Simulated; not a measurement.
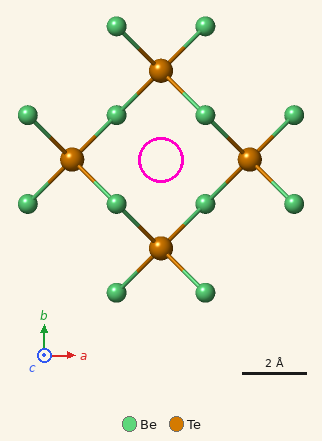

Perfect BeTe. The picture is a ball-and-stick view of the atoms within 5.4 Å of one point, in a slice 3.4 Å thick across the line of sight, seen along the c axis.

Computed with DFT, PBEsol, PAW, plane waves. Settings: plane-wave cutoff 420 eV; k-point mesh 1 × 1 × 1; mesh shifted by (0.25, 0.25, 0.25); no spin polarisation. Fermi-Dirac smearing of 0.01 eV. A uniform background neutralises the charged cell. The axes drawn are those of the host's conventional cell.

An extra beryllium atom is put between the host's atoms (an interstitial) at the ringed place, in charge state +2. The supercell has 64 sites, and the atoms are relaxed at the host's cell.

**Predict the relaxed surroundings of the defect.**

The Be atom starts with 4 Be at 2.43 Å, 6 Te at 2.80 Å around its place and ends with 4 Be at 2.46 to 2.55 Å, 6 Te at 2.76 to 2.84 Å. Of the host's atoms, a beryllium atom moves furthest from its site, by 0.07 Å.

The relaxed defect, seen from the same direction:

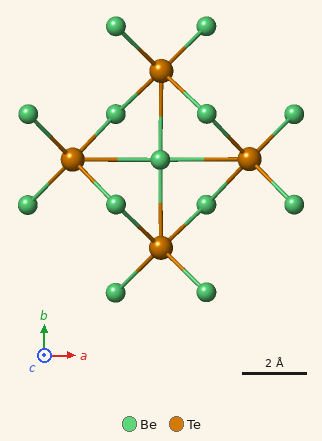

Limits of the set-up: the cell is charged, on a uniform background, and energies carry no finite-size correction.

Run time: the PBEsol relaxation behind this (65 atoms in its input) took 6.7 s of wall time on one NVIDIA GB300 GPU, with 8 threads of Arm Neoverse V2. Command: `dft run in.yaml --threads 8 --pin off --max-ram 118750MiB --runs-dir r --events-out ev --progress --plain --backend cuda --devices 0,`. The machine was shared, and the program was a development build.
